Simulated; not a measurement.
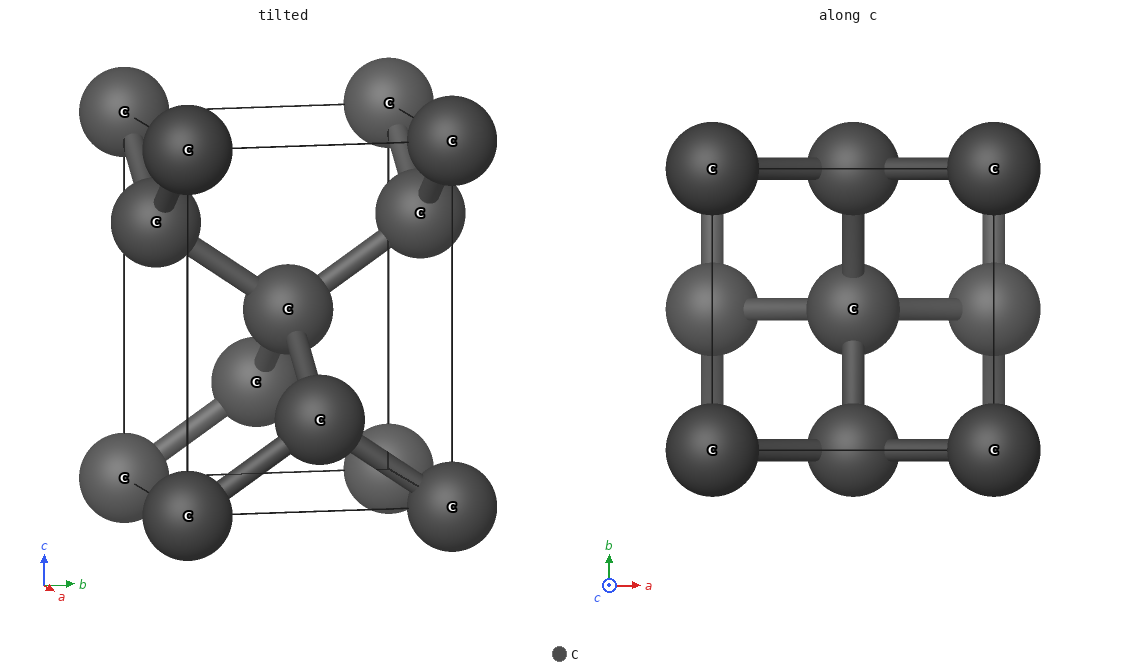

This ball-and-stick model is shown slightly off an axis and along the c axis. The outline marks the conventional unit cell.

C, space group I4_1/amd (No. 141), a = 2.517 Å, b = 2.517 Å, c = 3.422 Å, α = 90.00°, β = 90.00°, γ = 90.00°. Starting structure: a structure type filled with this element by a generator (whether the element takes this form wasn't checked). The cell was then strained or its atoms displaced on purpose. The program was used for an electronic-structure calculation on it.

This one geometry was computed with an electronic-structure code (DFT, plane waves, PAW) at three levels of theory: HSE06, r2SCAN and PBE. It was relaxed with r2SCAN and then strained.

Q: Which level gives the highest pressure at this volume, and what does that say about its equilibrium volume?

A: Highest: PBE (23.2 GPa), which points to the largest equilibrium volume. Lowest, with the smallest volume: HSE06 (13.3 GPa). Levels within 0.5 GPa of each other can't be told apart.

Q: How does the band gap change with the level of theory?

A: PBE: a gap of 3.20 eV, indirect; r2SCAN: a gap of 3.37 eV, indirect; HSE06: a gap of 4.32 eV, indirect.

Q: Collect the results in a table.

A:
| level | cutoff (eV) | k-mesh of the run's cell | gap (eV) | pressure (GPa) |
| --- | --- | --- | --- | --- |
| HSE06 | 420 | 8×8×8 | 4.32 | 13.3 |
| r2SCAN | 500 | 12×12×12 | 3.37 | 19.2 |
| PBE | 420 | 12×12×12 | 3.20 | 23.2 |

Gaps are taken on the k-mesh, the band path or extra points of each run.

Wall time of the runs with 2 atoms in the input: PBE single point, 0.81 s; r2SCAN single point, 1.5 s; HSE06 single point, 13 s. They ran on 4 threads of Arm Neoverse N1. Launch command: `dft run input.yaml --threads 4 --pin off --max-ram 3686MiB --backend cpu --events-out ev --progress --plain --runs-dir out`. The times give a sense of scale, and aren't a controlled comparison. The hosts were shared, and the program was a development build.
